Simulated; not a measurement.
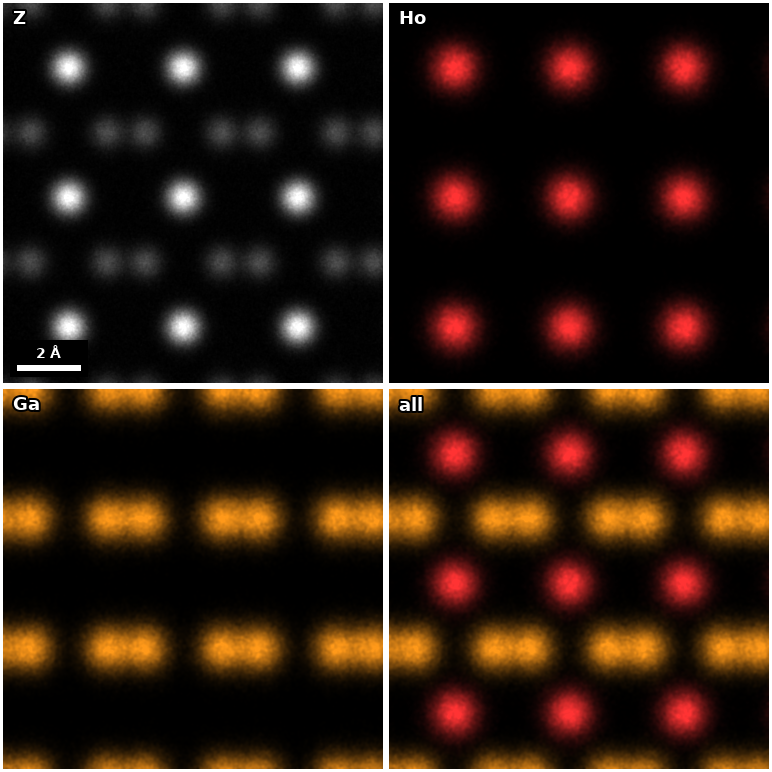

A crystal along [100]. Panel Z: The image is simulated as a sum over atoms of Z^1.7, blurred by a 0.81 Å probe (no channelling). Shot noise was added. The other panels are simulated element maps (the number of atoms of one element along the beam, blurred by 1.1 Å, with counting noise; each on its own scale, no channelling); the last overlays them.

Question: Which columns does each element occupy?

Answer: The projected cell (3.62 × 4.10 Å, 90°) holds 3 columns: 2 of Ga and 1 of Ho. No column is shared by two of the mapped elements. The brightest columns of the Z-contrast image hold Ho.

The crystal is HoGa₂ (P6/mmm, No. 191). Model: the input geometry of a calculation.

The calculation behind this (3 atoms in its input, 3 SCF iterations) took 23 s (wall time) on 4 threads (processor not recorded). The program was a development build.
